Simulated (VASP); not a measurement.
Run report: GaP, band-structure calculation

GaP (I-4m2, 2 atoms in the cell), computed with DFT, r2SCAN, plane waves, PAW (VASP 6.6.1).

The structure was built on a prototype by a generator. The geometry comes from this level: r2SCAN (a point of a series of strains). It belongs to a series of runs on one base structure; here: uniaxial_x strain -3.0%.

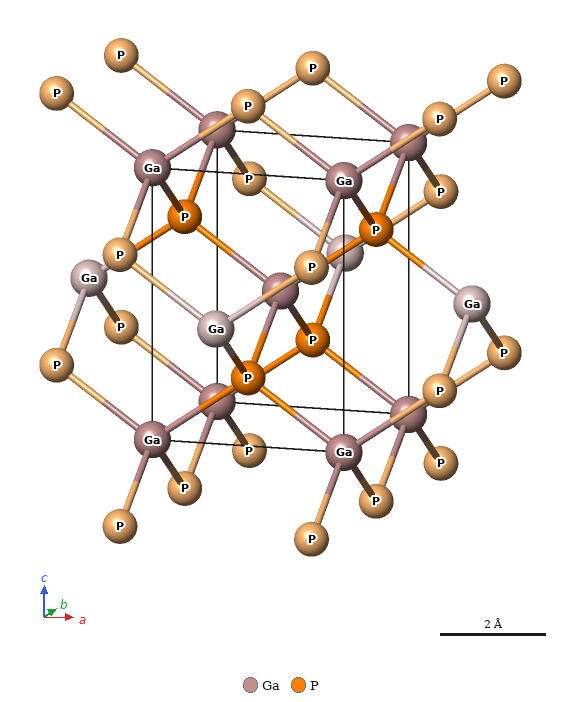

**Figure 1.** The structure as given in the input (ball-and-stick view of the cell 2 times as large as that of the calculation, set on its symmetry axes, seen slightly off an axis; neighbours outside the cell are drawn fainter). Near neighbours in the crystal (not all of them lie inside the picture): Ga has 4 P at 2.34 Å; P has 4 Ga at 2.34 Å.

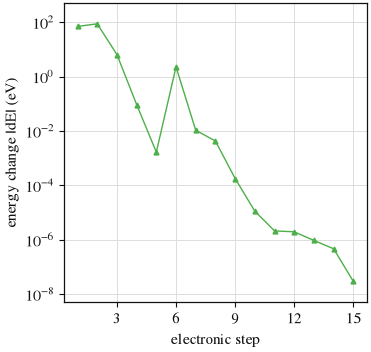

**Figure 2.** Convergence of the self-consistent field: energy change |dE| against the electronic step. It takes 15 electronic steps. The density is held fixed in the first few steps, and dE rises again when its update begins.

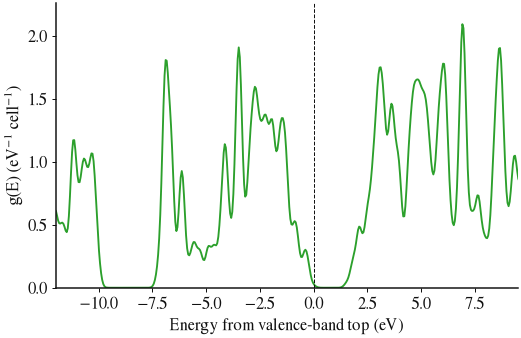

**Figure 3.** Density of states (the curve is built from the levels of the k mesh with Gaussians 0.3 eV wide, which also blur the band edges), with energies from the valence-band top. There is a gap of 1.49 eV on the k-point mesh. Small ripples come from the finite k-point mesh.

The input that produced these results follows, with the program's output.

INCAR:
```
ENCUT = 520.000000
SIGMA = 0.010000
EDIFF = 1.00e-07
ALGO = Normal
METAGGA = R2SCAN
PREC = Accurate
IBRION = -1
ISIF = 2
ISMEAR = 0
NBANDS = 16
NELM = 120
NSW = 0
LASPH = .TRUE.
LCHARG = .TRUE.
LELF = .TRUE.
LWAVE = .FALSE.
LREAL = .FALSE.
```

KPOINTS:
```
KPOINTS created by Atomic Simulation Environment
0
Gamma
8 8 8
0 0 0
```

KPOINTS_OPT:
```
special points
7
Reciprocal
0.0000000000 0.0000000000 0.0000000000 1
-0.5000000000 -0.5000000000 0.0000000000 1
-0.3750000000 -0.3750000000 0.2500000000 1
-0.3750000000 0.0000000000 0.3750000000 1
0.0000000000 0.0000000000 0.5000000000 1
-0.5000000000 -0.2500000000 0.2500000000 1
0.0000000000 0.4218750000 0.4218750000 1
```

POSCAR:
```
Ga P
 1.0000000000000000
     0.0000000000000000    2.7253992946999999    2.7253992946999999
     2.6436373157999999    0.0000000000000000    2.7253992946999999
     2.6436373157999999    2.7253992946999999    0.0000000000000000
 Ga  P
   1   1
Cartesian
  0.0000000000000000  0.0000000000000000  0.0000000000000000
  1.3218186579000000  1.3626996473499999  1.3626996473499999
```

Launch command:
```bash
mpirun -np 1 vasp_std
```

OSZICAR:
```
N       E                     dE             d eps       ncg     rms          rms(c)
DAV:   1     0.694338551391E+02    0.69434E+02   -0.92553E+03  1992   0.168E+03
DAV:   2    -0.171849145378E+02   -0.86619E+02   -0.82457E+02  2144   0.328E+02
DAV:   3    -0.236240165704E+02   -0.64391E+01   -0.64175E+01  2352   0.679E+01
DAV:   4    -0.237175104054E+02   -0.93494E-01   -0.93479E-01  2392   0.880E+00
DAV:   5    -0.237191649098E+02   -0.16545E-02   -0.16544E-02  2416   0.106E+00    0.500E+00
DAV:   6    -0.214527092186E+02    0.22665E+01   -0.59176E-01  2384   0.149E+01    0.324E+00
DAV:   7    -0.214421329218E+02    0.10576E-01   -0.21398E-01  2312   0.383E+00    0.172E+00
DAV:   8    -0.214463823803E+02   -0.42495E-02   -0.10055E-02  2312   0.808E-01    0.719E-01
DAV:   9    -0.214465599954E+02   -0.17762E-03   -0.20265E-03  2368   0.453E-01    0.735E-02
DAV:  10    -0.214465487927E+02    0.11203E-04   -0.14537E-04  2256   0.862E-02    0.359E-02
DAV:  11    -0.214465466844E+02    0.21083E-05   -0.17579E-05  2504   0.357E-02    0.706E-03
DAV:  12    -0.214465447378E+02    0.19466E-05   -0.15571E-06  2304   0.995E-03    0.295E-03
DAV:  13    -0.214465456770E+02   -0.93926E-06   -0.25484E-07  2416   0.720E-03    0.150E-03
DAV:  14    -0.214465461405E+02   -0.46353E-06   -0.17499E-08  1352   0.121E-03    0.116E-03
DAV:  15    -0.214465461698E+02   -0.29285E-07   -0.13675E-08  1256   0.264E-03
   1 F= -.21446546E+02 E0= -.21446546E+02  d E =-.382594E-25
       N       E                     dE             ncg
DAV:   1     0.160973367782E+04   -0.40640E+04      232
DAV:   2     0.103067912820E+04   -0.57905E+03      248
DAV:   3     0.988296034063E+03   -0.42383E+02      288
DAV:   4     0.987722549865E+03   -0.57348E+00      256
DAV:   5     0.987711217160E+03   -0.11333E-01      296
DAV:   6     0.987710682736E+03   -0.53442E-03      320
DAV:   7     0.987710678658E+03   -0.40779E-05      320
DAV:   8     0.987710678636E+03   -0.22096E-07      240
```

Parts of OUTCAR:
```
k-points           NKPTS =     59   k-points in BZ     NKDIM =     59   number of bands    NBANDS=     16

   NELECT =      18.0000    total number of electrons

   dimension x,y,z NGX =    30 NGY =   28 NGZ =   28
   dimension x,y,z NGXF=    60 NGYF=   56 NGZF=   56

  energy-cutoff  :      520.00
  volume of cell :       39.27
      direct lattice vectors                 reciprocal lattice vectors
     0.000000000  2.725399295  2.725399295    -0.189133357  0.183459356  0.183459356
     2.643637316  0.000000000  2.725399295     0.189133357 -0.183459356  0.183459356
     2.643637316  2.725399295  0.000000000     0.189133357  0.183459356 -0.183459356

 k-points in reciprocal lattice and weights: KPOINTS created by Atomic Simulation Env
   0.00000000  0.00000000  0.00000000       0.002
   0.12500000 -0.00000000 -0.00000000       0.016
   0.25000000 -0.00000000 -0.00000000       0.016
   0.37500000 -0.00000000 -0.00000000       0.016
   0.50000000 -0.00000000 -0.00000000       0.008
   0.12500000  0.12500000  0.00000000       0.008
   0.25000000  0.12500000 -0.00000000       0.031
   0.37500000  0.12500000 -0.00000000       0.031
   0.50000000  0.12500000 -0.00000000       0.031
  -0.37500000  0.12500000  0.00000000       0.031
  -0.25000000  0.12500000  0.00000000       0.031
  -0.12500000  0.12500000  0.00000000       0.016
   0.25000000  0.25000000  0.00000000       0.008
   0.37500000  0.25000000 -0.00000000       0.031
   0.50000000  0.25000000 -0.00000000       0.031
  -0.37500000  0.25000000  0.00000000       0.031
  -0.25000000  0.25000000  0.00000000       0.016
   0.37500000  0.37500000  0.00000000       0.008
   0.50000000  0.37500000  0.00000000       0.031
  -0.37500000  0.37500000  0.00000000       0.016
   0.50000000  0.50000000  0.00000000       0.004
   0.00000000  0.12500000  0.12500000       0.004
   0.25000000  0.12500000  0.12500000       0.008
   0.37500000  0.12500000  0.12500000       0.016
   0.50000000  0.12500000  0.12500000       0.016
  -0.37500000  0.12500000  0.12500000       0.016
  -0.25000000  0.12500000  0.12500000       0.016
  -0.12500000  0.12500000  0.12500000       0.016
   0.37500000  0.25000000  0.12500000       0.016
   0.50000000  0.25000000  0.12500000       0.031
  -0.37500000  0.25000000  0.12500000       0.031
  -0.25000000  0.25000000  0.12500000       0.031
  -0.12500000  0.25000000  0.12500000       0.016
   0.25000000  0.37500000  0.12500000       0.016
   0.50000000  0.37500000  0.12500000       0.016
  -0.37500000  0.37500000  0.12500000       0.031
  -0.25000000  0.37500000  0.12500000       0.016
   0.25000000  0.50000000  0.12500000       0.031
   0.37500000  0.50000000  0.12500000       0.016
  -0.37500000  0.50000000  0.12500000       0.008
   0.25000000 -0.37500000  0.12500000       0.016
   0.37500000 -0.37500000  0.12500000       0.031
   0.50000000 -0.37500000  0.12500000       0.008
   0.37500000 -0.25000000  0.12500000       0.016
   0.00000000  0.25000000  0.25000000       0.004
   0.50000000  0.25000000  0.25000000       0.008
  -0.37500000  0.25000000  0.25000000       0.016
  -0.25000000  0.25000000  0.25000000       0.016
  -0.12500000  0.25000000  0.25000000       0.016
  -0.37500000  0.37500000  0.25000000       0.016
  -0.25000000  0.37500000  0.25000000       0.031
  -0.12500000  0.37500000  0.25000000       0.016
  -0.25000000  0.50000000  0.25000000       0.008
   0.50000000 -0.25000000  0.25000000       0.004
   0.00000000  0.37500000  0.37500000       0.004
  -0.25000000  0.37500000  0.37500000       0.008
  -0.12500000  0.37500000  0.37500000       0.016
  -0.12500000  0.50000000  0.37500000       0.008
   0.00000000  0.50000000  0.50000000       0.002

 E-fermi :   4.9654

 k-point     1 :       0.0000    0.0000    0.0000
  band No.  band energies     occupation
      1     -10.2678      2.00000
      2     -10.2673      2.00000
      3     -10.2586      2.00000
      4     -10.1438      2.00000
      5     -10.1392      2.00000
      6      -8.4802      2.00000
      7       4.7200      2.00000
      8       4.7203      2.00000
      9       4.8968      2.00000
     10       7.3848      0.00000
     11       8.9174      0.00000
     12       8.9904      0.00000
     13       8.9906      0.00000
     14      14.3878      0.00000
     15      14.8040      0.00000
     16      15.3649      0.00000

 k-point     2 :       0.1250   -0.0000   -0.0000
  band No.  band energies     occupation
      1     -10.2840      2.00000
      2     -10.2622      2.00000
      3     -10.2555      2.00000
      4     -10.1441      2.00000
      5     -10.1388      2.00000
      6      -8.2573      2.00000
      7       3.1396      2.00000
      8       4.4564      2.00000
      9       4.6049      2.00000
     10       7.8296      0.00000
     11       9.3107      0.00000
     12       9.3614      0.00000
     13       9.7505      0.00000
     14      14.2331      0.00000
     15      14.6252      0.00000
     16      15.3414      0.00000

 k-point     3 :       0.2500   -0.0000   -0.0000
  band No.  band energies     occupation
      1     -10.3232      2.00000
      2     -10.2501      2.00000
      3     -10.2440      2.00000
      4     -10.1434      2.00000
      5     -10.1364      2.00000
      6      -7.6296      2.00000
      7       0.7397      2.00000
      8       3.9586      2.00000
      9       4.1604      2.00000
     10       7.4194      0.00000
     11       9.8373      0.00000
     12       9.9290      0.00000
     13      11.8431      0.00000
     14      14.2138      0.00000
     15      14.3193      0.00000
     16      15.4914      0.00000

 k-point     4 :       0.3750   -0.0000   -0.0000
  band No.  band energies     occupation
      1     -10.3568      2.00000
      2     -10.2407      2.00000
      3     -10.2346      2.00000
      4     -10.1403      2.00000
      5     -10.1310      2.00000
      6      -6.7541      2.00000
      7      -1.3043      2.00000
      8       3.5718      2.00000
      9       3.8191      2.00000
     10       7.0328      0.00000
     11       9.8022      0.00000
     12      10.0397      0.00000
     13      13.5036      0.00000
     14      15.2899      0.00000
     15      15.6728      0.00000
     16      15.7086      0.00000

 k-point     5 :       0.5000   -0.0000   -0.0000
  band No.  band energies     occupation
      1     -10.3695      2.00000
      2     -10.2377      2.00000
      3     -10.2316      2.00000
      4     -10.1380      2.00000
      5     -10.1279      2.00000
      6      -6.2124      2.00000
      7      -2.2477      2.00000
      8       3.4322      2.00000
      9       3.6968      2.00000
     10       6.8949      0.00000
     11       9.7039      0.00000
     12       9.9778      0.00000
     13      13.6898      0.00000
     14      16.6216      0.00000
     15      17.0555      0.00000
     16      17.3604      0.00000

 [... the levels of 53 k-points are left out ...]

 k-point    59 :       0.0000    0.5000    0.5000
  band No.  band energies     occupation
      1     -10.4097      2.00000
      2     -10.1903      2.00000
      3     -10.1882      2.00000
      4     -10.1877      2.00000
      5     -10.1104      2.00000
      6      -5.1349      2.00000
      7      -2.1836      2.00000
      8       1.7219      2.00000
      9       1.7221      2.00000
     10       6.4789      0.00000
     11       6.6454      0.00000
     12      16.3460      0.00000
     13      16.3463      0.00000
     14      17.2807      0.00000
     15      17.7982      0.00000
     16      18.6059      0.00000

  Total        1.0766368      0.4966177      0.4966177      0.0000000      0.0000000     -0.0000000
  in kB       43.9225619     20.2600554     20.2600554      0.0000000      0.0000000     -0.0000000
  external PRESSURE =      28.1475576 kB  Pullay stress =       0.0000000 kB

 POSITION                                       TOTAL-FORCE (eV/Angst)
 -----------------------------------------------------------------------------------
      0.00000      0.00000      0.00000         0.000000      0.000000      0.000000
      1.32182      1.36270      1.36270        -0.000000     -0.000000     -0.000000
 -----------------------------------------------------------------------------------
    total drift:                               -0.000576     -0.000130     -0.000130

  FREE ENERGIE OF THE ION-ELECTRON SYSTEM (eV)
  ---------------------------------------------------
  free  energy   TOTEN  =       -21.4465461698 eV

  energy  without entropy=      -21.4465461698  energy(sigma->0) =      -21.44654617
```

Key numbers:

```tsv
quantity	value
outcome	converged
space group (tolerance 0.01 Å)	I-4m2 (119)
electrons treated	18
free energy	−21.4465 eV
Fermi energy	4.965 eV
band gap	1.49 eV
pressure	2.81 GPa
largest force (length of the vector)	under 0.001 eV/Å
hardware	1 CPU thread, shared host
wall time	2.2 min
peak memory	0.2 GiB
```

Hardware: one MPI rank of Intel Xeon Platinum 8488C. The machine was shared with other jobs.
